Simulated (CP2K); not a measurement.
System: Au, space group Pm-3m (No. 221).

Structure:
```
CELL_PARAMETERS angstrom
2.74841 0.00000 0.00000
0.00000 2.74841 0.00000
0.00000 0.00000 2.74841
ATOMIC_POSITIONS crystal
Au 0.50000 0.50000 0.50000
```

Computed with CP2K 2026.2: DFT in Gaussian orbitals with a plane-wave density, no spin polarisation; energies at scaled volumes of the given cell, shape and fractions fixed, counted from the fit's minimum, third-order Birch-Murnaghan fit. Level: LDA.

```json
{"setting": "k mesh", "value": "10×10×10"}
{"setting": "occupations", "value": "Fermi–Dirac"}
{"setting": "smearing width", "value": "0.1 eV"}
{"setting": "potentials", "value": "GTH PADE with UZH TZVP basis"}
{"setting": "density cutoff", "value": "6803 eV"}
{"setting": "program settings", "value": "ngrids 5, basis sets Au TZVP-MOLOPT-PBE-GTH-q11, cutoff ry 500 Ry, rel cutoff ry 60 Ry"}
```

What does the calculation give for the energy and pressure against volume? The volume takes the values 19.52, 19.93, 20.35, 20.76, 21.18, 21.59, 22.01 Å³/atom.

A third-order Birch–Murnaghan fit gives V0 = 19.64 Å³/atom, B0 = 135 GPa and B′ = 5.2. The energy rises from 0.31 meV/atom at volume 19.52 Å³/atom to 95.14 meV/atom at 22.01 Å³/atom. The pressure falls from 0.85 GPa at volume 19.52 Å³/atom to −11.42 GPa at 22.01 Å³/atom, and changes sign near 19.64 Å³/atom.

| volume (Å³/atom) | energy (meV/atom) | pressure (GPa) |
| --- | --- | --- |
| 19.52 | 0.31 | 0.85 |
| 19.93 | 1.80 | −1.93 |
| 20.35 | 10.02 | −4.36 |
| 20.76 | 24.15 | −6.50 |
| 21.18 | 43.46 | −8.37 |
| 21.59 | 67.33 | −10.01 |
| 22.01 | 95.14 | −11.42 |

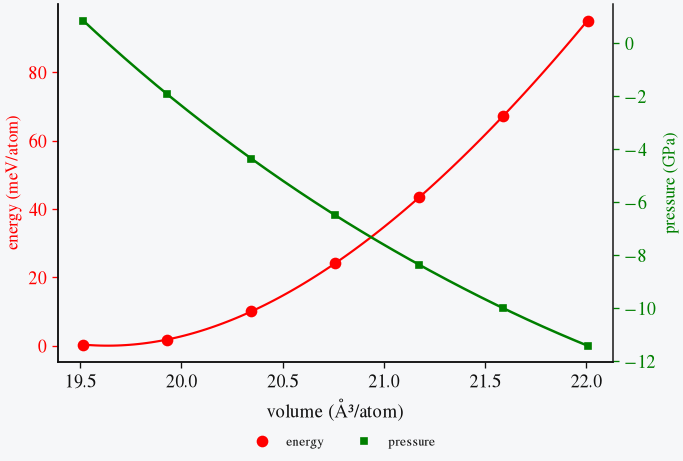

Note: spin-orbit coupling left out, heavy elements.

Time and hardware: the LDA equation of state behind this took 6.6 min of wall time on one thread of Arm Neoverse V2. The host was shared, so the time is rough.
